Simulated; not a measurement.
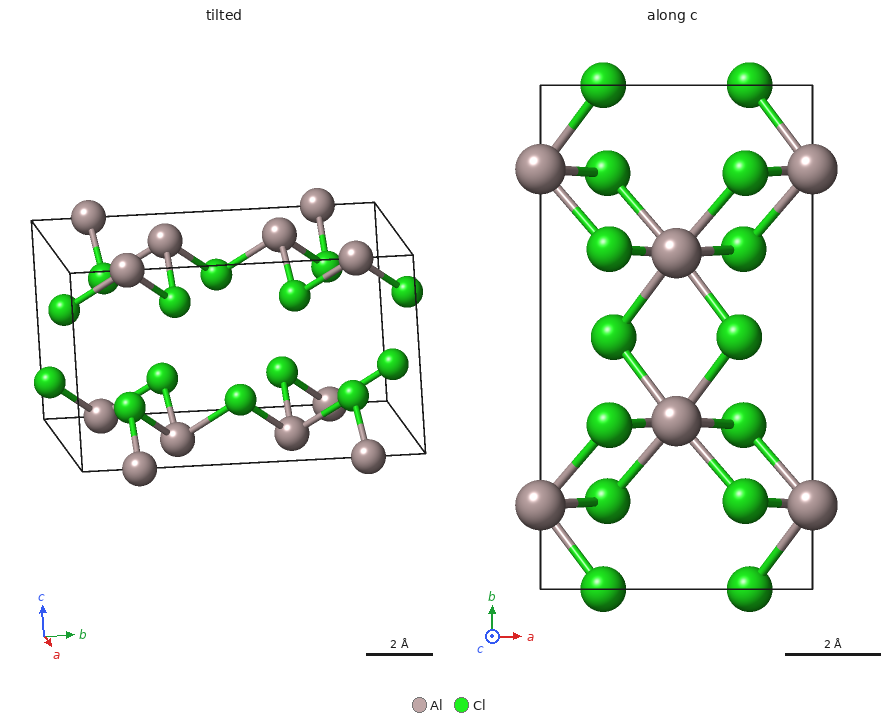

The crystal in a ball-and-stick representation, seen slightly off an axis and along the c axis. The conventional unit cell is outlined; an atom on or near a face, edge or corner is repeated at each equivalent position. Cell: a = 6.10 Å, b = 10.69 Å, c = 6.09 Å, α = 90.00°, β = 108.99°, γ = 90.00°.

Shown is a generated cell, made by putting these elements into a known structure type (the compound may or may not exist in this form), as it stood before any relaxation. The program was used for an electronic-structure calculation on it.

### Explain the picture.

Chemical formula AlCl3. Space group: C2/m (No. 12). Lattice: base-centred monoclinic. Atoms per cell: 16 (4 Al, 12 Cl). Al is linked to six Cl in an octahedral arrangement at about 2.4 Å. Each Cl atom is coordinated by two Al in a bent arrangement at about 2.4 Å. The bonds build AlCl3 layers parallel to (001).

Method used: DFT, PAW plane waves, PBE. It ran with plane waves to 420 eV, k-points about 0.25 Å⁻¹ apart, Fermi-Dirac smearing of 0.1 eV, no spin polarisation.

### Metal or not?

An insulator at this level, with a gap of 4.17 eV on the k-mesh.

### How are the electrons shared out in a Bader analysis?

Al +2.34 e; Cl -0.78 e.

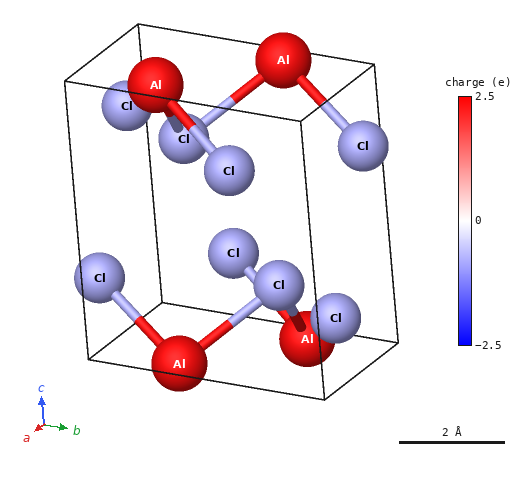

The atoms coloured by those charges. The run's cell of 8 atoms is drawn, so axes and origin can differ from the first picture.

### Has the structure come to rest?

No. The largest force is 1.23 eV/Å, on Cl. The pressure is -4.6 GPa, so the cell would contract.

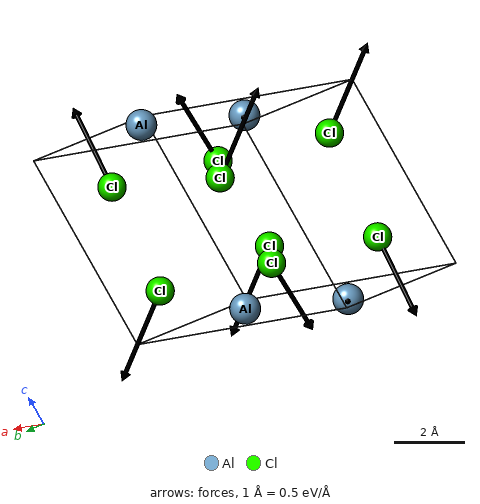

The forces as arrows. The run's cell of 8 atoms is drawn, so axes and origin can differ from the first picture.

The run behind this (8 atoms in its input) took 64 s (wall time) on one thread (processor not recorded). The program was a development build.
